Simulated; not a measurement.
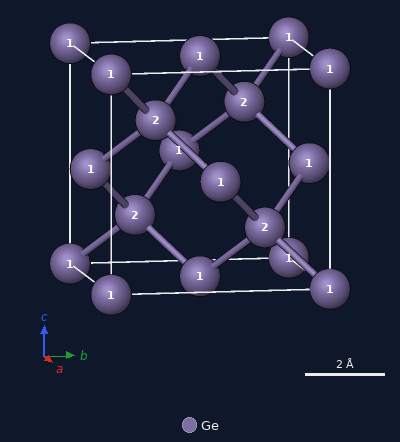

The input geometry (ball-and-stick view of the cell 4 times as large as that of the calculation, set on its symmetry axes, seen slightly off an axis; atoms are numbered from 1 in the order of the input). Near neighbours in the crystal (not all of them lie inside the picture): Ge has 4 Ge at 2.46 Å.

Run report: Ge, band-structure calculation (part 1 of 2)

System: Ge (Fd-3m, 2 atoms in the cell).
Method: DFT, HSE06, plane waves, PAW, no spin polarisation (unnamed code).

The structure was built on a prototype by a generator. The geometry comes from this level: r2SCAN (a point of a series of strains). Figures and captions count atoms from 1; the log counts them from 0 in places.

## Log
```
Warning: output.stress: scf.convergence.dr2_threshold = 1e-7 eV (the SCF's general default) is looser than the 2e-10 eV advised for a printed stress (1e-10 eV for each atom of the cell: 2). What an SCF threshold leaves in a stress goes as its square root, and in the free energy as the threshold itself, and one threshold admits the most on a small cell: of the crystals measured, under no hybrid functional and no lock of the moments, on runs that ended without the residual-converged pass, on stresses that held no estimate of that error, the worst erred by over 100 MPa in a component at 1e-7 eV an atom and by under 5 at 1e-10. Set scf.convergence.dr2_threshold to 2e-10 eV or tighter. The threshold is an SCF's pass mark: one that does not reach it within its budget of iterations ends unconverged, or closes short of it on a stop that the run arms, and scf.convergence.dr2_threshold's page says what that costs each kind of run
Warning: output.stress: scf.exx.energy_threshold = 1e-6 eV is looser than the 2e-8 eV advised for a stress under a hybrid functional (1e-8 eV for each atom of the cell: 2). Every SCF of the exchange loop can meet its threshold on dr2 while the loop round them stops early: no threshold on dr2 bounds what that leaves in the stress. Set scf.exx.energy_threshold to 2e-8 eV or tighter. The threshold is the loop's pass mark: a loop that does not reach it within its budget of cycles ends unconverged, and scf.exx.energy_threshold's page has the law
scf.n_extra_bands = 4 over 14 filled bands (N_el = 28.0): the run solves 18 bands
Engine: dft, x86_64-unknown-linux-gnu
Pseudopotentials: kind: paw
Pseudopotential: Ge, paw, valence charge 14, recommended cutoff 420 eV (normal), Ge.paw
Functional definition: HSE06
  parameter a = 0.25
  parameter omega = 0.11/bohr
  exchange = pbe_x - a*pbe_x_sr(omega) + a*exact_x_sr(omega)
  correlation = pbe_c
Crystal: 2 atoms, lattice volume = 45.661 Å³
Basis set: ecut = 420 eV, 893 PW (Γ), exchange–correlation on 54×54×54 points (8 copies of the dense FFT grid, shifted against one another)
Bands: 18, of which v1, the nominal top of the filled ones, is band 14 counted from 1 (13 counted from 0)
Symmetry: 48 space group operations
Space group: Fd-3m (ITA 227), of the structure as read, at distance tolerance 3.6e-5 Å
k-points: 16 of 216
Non-local potential: Ge, projectors of the file, l = 0: 2, l = 1: 2, l = 2: 3, l = 3: 1
PAW form: soft (Blöchl's): semilocal exchange-correlation on the pseudo side does not see the compensation charge
PAW frozen core: Ge, regenerated for the run's functional, and the local potential with it (the file was generated under x = pbe(κ = 0.804, μ = 0.2195149727645171), c = pbe(β = 0.06672455060314922))
PAW one-centre angular grid: Ge, 590 points (default); XC on 64 Gauss nodes
Initial density: superposition of atomic densities (neutral atoms: chi_scale 0, normalization atom), corrected by the library's trained network
Initial wavefunctions: pseudopotential atomic-orbital guess
Functional: x = pbe(κ = 0.804, μ = 0.2195149727645171), c = pbe(β = 0.06672455060314922), warm-up for x = pbe(κ = 0.804, μ = 0.2195149727645171) + 0.25 (exact − pbe) at short range (hse, ω = 0.20786987370883472 Å⁻¹), c = pbe(β = 0.06672455060314922); HSE06 as pw.x's `hse` composes it (authors' and Libxc's form: `xc: wpbeh`)
SCF iter   1: F=—  HF=-8589.904603 eV  |F-HF|=—  |Δ(HF+E_count)|=         —  Δρ=7.69e-4  dr2=2.61e-4  ethr=1.77e-3  ⟨swp⟩=5.8  Hψ=1076  notcnv=0
preconditioner: auto → none  [insulator: Δε(μ)=0.158 eV  Ē_g=23.388 eV  σ=0.020 eV  W_gap=0.69  n_scr=14 (ndim 8)  ℏωp=29.1 eV  f_vac=0.082  D(μ)=0.33/eV (n_scr^D=0)]
SCF iter   2: F=—  HF=-8589.905026 eV  |F-HF|=—  |Δ(HF+E_count)|=   4.23e-4  Δρ=3.70e-4  dr2=5.31e-5  ethr=9.31e-7  ⟨swp⟩=4.1  Hψ=873  notcnv=0
iter 3 solved again at ethr=5.97e-9 eV; its pass at ethr=1.90e-7 eV (dr2=1.67e-6 eV) is discarded
SCF iter   3: F=—  HF=-8589.905101 eV  |F-HF|=—  |Δ(HF+E_count)|=   7.48e-5  Δρ=9.08e-5  dr2=1.85e-6  ethr=5.97e-9  ⟨swp⟩=3.2  Hψ=1271  notcnv=0
SCF iter   4: F=—  HF=-8589.905103 eV  |F-HF|=—  |Δ(HF+E_count)|=   1.27e-6  Δρ=2.29e-5  dr2=1.37e-7  ethr=5.97e-9  ⟨swp⟩=3.0  Hψ=740  notcnv=0
SCF iter   5: F=—  HF=-8589.905103 eV  |F-HF|=—  |Δ(HF+E_count)|=   5.29e-7  Δρ=2.87e-6  dr2=2.43e-9  ethr=4.88e-10  ⟨swp⟩=3.4  Hψ=589  notcnv=0
SCF iter   6: F=-8589.905103 eV  HF=-8589.905103 eV  |F-HF|=9.64e-11  |Δ(HF+E_count)|=   1.02e-8  Δρ=6.03e-7  dr2=1.05e-10  ethr=8.68e-12  ⟨swp⟩=4.0  Hψ=886  notcnv=0
SCF 1 converged in 6 iterations: F = -8589.905103 eV  dr2 = 1.05e-10
  greatest PAW one-centre occupation: 0.998 electrons in one spin orbital (limit 2), on the Ge atom at site 1 (counted from 0), in its partial waves of l = 2
Initial density: handed on by an earlier stage of this run
Initial wavefunctions: those handed on with the density
Functional: x = pbe(κ = 0.804, μ = 0.2195149727645171) + 0.25 (exact − pbe) at short range (hse, ω = 0.20786987370883472 Å⁻¹), c = pbe(β = 0.06672455060314922); HSE06 as pw.x's `hse` composes it (authors' and Libxc's form: `xc: wpbeh`)
Exchange kernel: α = 0.2500, screened, ω = 0.2079 Å⁻¹, Wigner–Seitz truncation, v(0) = 1046.6466 eV·Å³, q-mesh 6×6×6, nearest image of the exchange supercell L = 24.07 Å, pair-density grid 20×20×20, without the augmentation charges, whose exchange is taken in its separable form by FFT convolution over the k-point mesh (sized by the pseudopotential files, 24×24×24 at the most), smooth part of the exact exchange by density-matrix convolution in up to 2.45 GiB of GPU memory as planned if the GPU has room (build and FFT work areas not counted)
Frozen-core exchange: fock
iter 1 solved again at ethr=4.67e-5 eV; its pass at ethr=1.00e-1 eV (dr2=1.31e-2 eV) is discarded
SCF iter   1: F=—  HF=-8591.684653 eV  |F-HF|=—  |Δ(HF+E_count)|=         —  Δρ=1.25e-2  dr2=2.30e-2  ethr=4.67e-5  ⟨swp⟩=4.4  Hψ=1680  notcnv=0
eigensolver tolerance schedule calibrated: the retry pair's looser diagonalisation under-reported the residual by θ = 0.37 (0.11/decade); ethr = c·dr2/N_el runs at the constant in force after the calibration composes with the one it found (an armed cap, an earlier calibration), c = 7.9e-2
preconditioner: auto → none  [insulator: Δε(μ)=0.627 eV  Ē_g=26.791 eV  σ=0.020 eV  W_gap=1.00  n_scr=14 (ndim 8)  ℏωp=29.1 eV  f_vac=0.076  D(μ)=0.00/eV (n_scr^D=0)]
SCF iter   2: F=—  HF=-8591.666017 eV  |F-HF|=—  |Δ(HF+E_count)|=   1.86e-2  Δρ=3.47e-3  dr2=2.48e-3  ethr=4.67e-5  ⟨swp⟩=3.1  Hψ=865  notcnv=0
SCF iter   3: F=—  HF=-8591.674999 eV  |F-HF|=—  |Δ(HF+E_count)|=   8.98e-3  Δρ=2.82e-3  dr2=1.02e-3  ethr=4.78e-6  ⟨swp⟩=4.2  Hψ=943  notcnv=0
SCF iter   4: F=—  HF=-8591.674832 eV  |F-HF|=—  |Δ(HF+E_count)|=   1.68e-4  Δρ=1.06e-3  dr2=1.77e-4  ethr=2.79e-6  ⟨swp⟩=2.0  Hψ=512  notcnv=0
SCF iter   5: F=—  HF=-8591.674824 eV  |F-HF|=—  |Δ(HF+E_count)|=   8.09e-6  Δρ=3.74e-5  dr2=1.10e-5  ethr=3.99e-7  ⟨swp⟩=2.2  Hψ=516  notcnv=0
SCF iter   6: F=-8591.674941 eV  HF=-8591.674944 eV  |F-HF|=2.62e-6  |Δ(HF+E_count)|=   1.20e-4  Δρ=1.10e-4  dr2=2.13e-6  ethr=6.03e-10  ⟨swp⟩=5.1  Hψ=1174  notcnv=0
SCF 2 stopped early in 6 iterations: F = -8591.674941 eV  dr2 = 2.13e-6
  greatest PAW one-centre occupation: 0.998 electrons in one spin orbital (limit 2), on the Ge atom at site 0 (counted from 0), in its partial waves of l = 2
hybrid outer 1: dexx = +1.086e-2 eV, tail = 6.98e-5 eV
Exchange kernel: α = 0.2500, screened, ω = 0.2079 Å⁻¹, Wigner–Seitz truncation, v(0) = 1046.6466 eV·Å³, q-mesh 6×6×6, nearest image of the exchange supercell L = 24.07 Å, pair-density grid 20×20×20, without the augmentation charges, whose exchange is taken in its separable form by FFT convolution over the k-point mesh (sized by the pseudopotential files, 24×24×24 at the most), smooth part of the exact exchange by density-matrix convolution in up to 2.45 GiB of GPU memory as planned if the GPU has room (build and FFT work areas not counted)
Frozen-core exchange: fock
SCF iter   1: F=—  HF=-8591.675486 eV  |F-HF|=—  |Δ(HF+E_count)|=         —  Δρ=1.07e-4  dr2=2.56e-6  ethr=1.25e-6  ⟨swp⟩=3.4  Hψ=610  notcnv=0
preconditioner: auto → none  [insulator: Δε(μ)=0.775 eV  Ē_g=26.582 eV  σ=0.020 eV  W_gap=1.00  n_scr=14 (ndim 8)  ℏωp=29.1 eV  f_vac=0.074  D(μ)=0.00/eV (n_scr^D=0)]
SCF iter   2: F=—  HF=-8591.675486 eV  |F-HF|=—  |Δ(HF+E_count)|=   1.67e-7  Δρ=1.65e-5  dr2=1.95e-7  ethr=6.63e-9  ⟨swp⟩=3.9  Hψ=789  notcnv=0
SCF iter   3: F=—  HF=-8591.675487 eV  |F-HF|=—  |Δ(HF+E_count)|=   7.72e-7  Δρ=6.85e-6  dr2=8.95e-9  ethr=3.00e-10  ⟨swp⟩=4.2  Hψ=832  notcnv=0
SCF iter   4: F=-8591.675487 eV  HF=-8591.675487 eV  |F-HF|=1.82e-9  |Δ(HF+E_count)|=   7.90e-9  Δρ=1.34e-6  dr2=1.97e-9  ethr=2.58e-11  ⟨swp⟩=3.1  Hψ=744  notcnv=0
SCF 3 converged in 4 iterations: F = -8591.675487 eV  dr2 = 1.97e-9
  Residual-converged pass: ⟨swp⟩=3.0  Hψ=540  notcnv=0  max |occ|·‖R‖ = 2.1e-6 eV (tolerance 2.4e-6 eV)  dr2=1.99e-9  dr2_onsite=3.00e-9  max |Δocc| = 2.2e-18
```

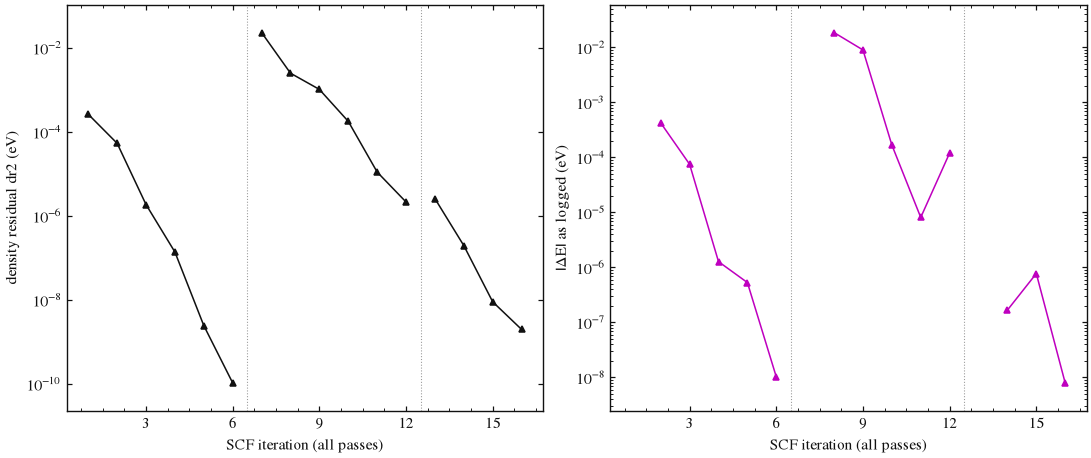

Convergence of the self-consistent field: density residual dr2 and size of the energy change against the SCF iteration. The run starts with a semilocal functional; after that each stretch between dotted lines is one SCF of the hybrid functional between two exact rebuilds of the exchange operator by the outer loop. Early passes are stopped at a loose threshold. The passes take 6, 6 and 4 iterations.

```
hybrid outer 2: dexx = +9.636e-7 eV, tail = 3.30e-8 eV, Δε = 4.72e-3 eV (about 1.71e-4 eV left of the loop's levels)
NSCF: frozen V_eff on 6 k-points
hybrid SCF converged: 2 outer / 10 inner (+6 warm-up), last move |dexx| = 9.64e-7 eV, tail = 3.30e-8 eV
Stability not checked: this state was not tested for a lower state beside it, because the functional holds exact exchange (a hybrid, or Hartree-Fock), whose exchange loop this test does not read (fock_operator; see scf.lower_state_search)
Free energy (F): -8591.675487 eV
Frozen-core exchange: fock
Harris-Foulkes:  -8591.675487 eV  (|F-HF|=1.82e-9)
Internal energy: -8591.675487 eV  (E = F + TS)
E sigma→0 (E₀):  -8591.675487 eV
Fermi energy:    8.531696 eV
--- Per-component energies (eV) ---
  E_band       = -376.867505
  E_kinetic    = 221.080872
  E_local      = -4957.812630  (includes V_loc(G=0)·N_el)
  E_nonlocal   = 839.361883
  E_hartree    = 2179.563795
  E_xc         = -121.598253
  E_vxc        = -103.737444  (∫ρ·V_xc dr)
  E_exx        = -109.016533  (= α·E_x^exact, valence–valence)
  E_paw        = -3962.933155  (= ΣΔE_a)
  E_vpaw       = -516.855980  (= ΣTr[D̂ρ^β])
  E_aug_tail   = 0.000816  (compensation charges beyond the density's cutoff)
  E_ewald      = -2679.591534
  E_core_change = -0.730747  (= ΣΔE_core)
  E_smearing   = -0.000000  (= −TS)
  E_closure    = 0.000000  (closes the sum)
  Σ components = -8591.675487   (vs F -8591.675487, Δ=0.00e0)
--- Forces (eV/Å), atoms counted from 1 ---
  atom   1  Ge     0.00000000     0.00000000     0.00000000
  atom   2  Ge     0.00000000    -0.00000000    -0.00000000
  max |Σ_I F_I| component: 4.63e-18 eV/Å
--- Stress (GPa, compression-positive) ---
        0.367483      -0.000000      -0.000000
        0.000000       0.367483       0.000000
        0.000000       0.000000       0.367483
  P = ⅓ Tr σ = 0.3675 GPa (3.675 kbar)
--- Band table (eV; the first three rows and the last of 16) ---
  k-point 0: bands = ["-19.7912", "-19.7912", "-19.7912", "-19.7538", "-19.7538", "-19.5507", "-19.5507", "-19.5507", "-19.5338", "-19.5338", "-5.8348", "8.1486", "8.1486", "8.1486", "8.9277", "11.3534", "11.3534", "11.3534"]
  k-point 1: bands = ["-19.8028", "-19.8028", "-19.7871", "-19.7369", "-19.7369", "-19.5654", "-19.5654", "-19.5553", "-19.5221", "-19.5221", "-5.4644", "4.8701", "7.6059", "7.6059", "9.7594", "12.0802", "12.0802", "13.0607"]
  k-point 2: bands = ["-19.8132", "-19.8132", "-19.7787", "-19.7181", "-19.7181", "-19.5782", "-19.5782", "-19.5646", "-19.5131", "-19.5131", "-4.4348", "1.5830", "6.9031", "6.9031", "9.1676", "12.6361", "12.6361", "16.1087"]
  k-point 15: bands = ["-19.8357", "-19.8357", "-19.7110", "-19.7110", "-19.6452", "-19.6452", "-19.6099", "-19.6099", "-19.4876", "-19.4876", "-1.4462", "-1.4462", "4.1349", "4.1349", "11.4904", "11.4904", "15.6237", "15.6237"]
```

Timing: the HSE06 single point behind this (2 atoms in its input) took 26 s of wall time on one NVIDIA H100 GPU, with 2 threads of AMD EPYC 7R13 (Zen 3). The host was shared with other jobs. The unnamed code was a development build.
